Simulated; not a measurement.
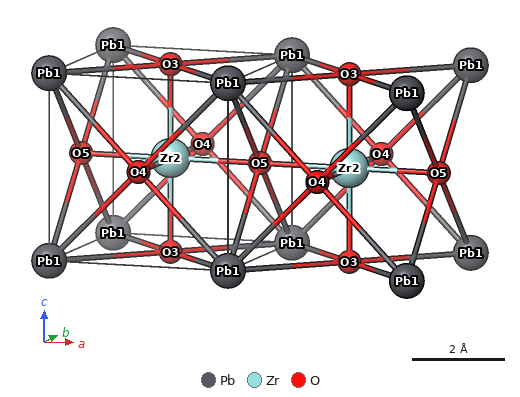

This is solid ZrPbO3 (built on the cubic perovskite type) at its r2SCAN-relaxed geometry. A ball-and-stick model of the cell of the calculation, repeated 2 × 1 × 1 with one cell outlined, seen slightly off an axis.

Level of theory: DFT, PBE, plane waves, PAW. Settings: plane-wave cutoff 420 eV; k-point mesh 6 × 6 × 6; occupations fermi dirac; smearing width 0.02 eV; no spin polarisation.

Change: The cell is strained by +3.4 % along c and −5.0 % across it (volume −6.7 %). The atoms and the free axis were relaxed with r2SCAN under that strain, and this is a single point on that geometry.

Input file:
```yaml
crystal:
  lattice:
    - [3.9515546807, 0.0, 0.0]
    - [0.0, 3.9515546807, 0.0]
    - [0.0, 0.0, 4.3022617547]
  atoms:
    - { symbol: Pb, position: [0.0, 0.0, 0.0] }
    - { symbol: Zr, position: [0.5, 0.5, 0.5] }
    - { symbol: O, position: [0.5, 0.5, 0.0] }
    - { symbol: O, position: [0.5, 0.0, 0.5] }
    - { symbol: O, position: [0.0, 0.5, 0.5] }
kpoints:
  mp_grid: { grid: [6, 6, 6] }
  band_path:
    path: [[0.0, 0.0, 0.0], [0.0, 0.5, 0.0], [0.5, 0.5, 0.0], [0.5, 0.5, 0.5]]
    npoints: 1
hamiltonian:
  xc: pbe
scf:
  occupations: { method: fermi_dirac, width: 0.02 }
  n_extra_bands: 5
output:
  forces: true
  stress: true
  eigenvalues: true
```

Command:
```bash
dft run input.yaml --threads 4 --pin off --max-ram 4608MiB --backend cpu --events-out ev --progress --plain --runs-dir out
```

Question: What is the effect?

Answer: Among the bonded contacts that change: O–Pb 2.941 → 2.794 to 2.921 Å, O–Zr 2.080 → 1.976 to 2.151 Å. The space group (tolerance 0.01 Å) goes from Pm-3m (No. 221) to P4/mmm (No. 123). The energy rises by 114 meV per atom. The pressure goes from 3.1 to 18.9 GPa. The principal stresses (compression positive) are 3.4 GPa along c and 26.7 GPa across it. All forces vanish by symmetry.

Drawn alike, the variant:

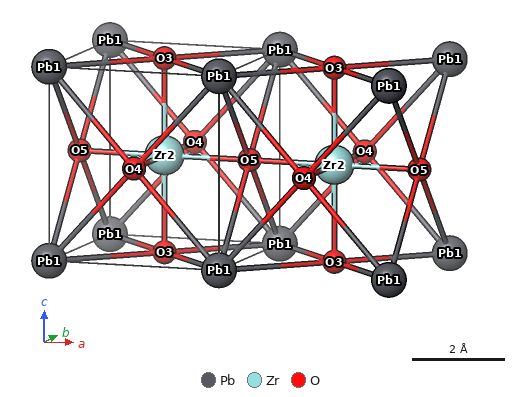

Of two timed runs behind this (PBE single point; inputs of 5 atoms), the shorter took 4.8 s of wall time and the longer 5.7 s, on 4 threads of Intel Xeon at 2.5 GHz (Skylake/Cascade Lake). The hosts were shared, so the times are rough. The program was a development build.
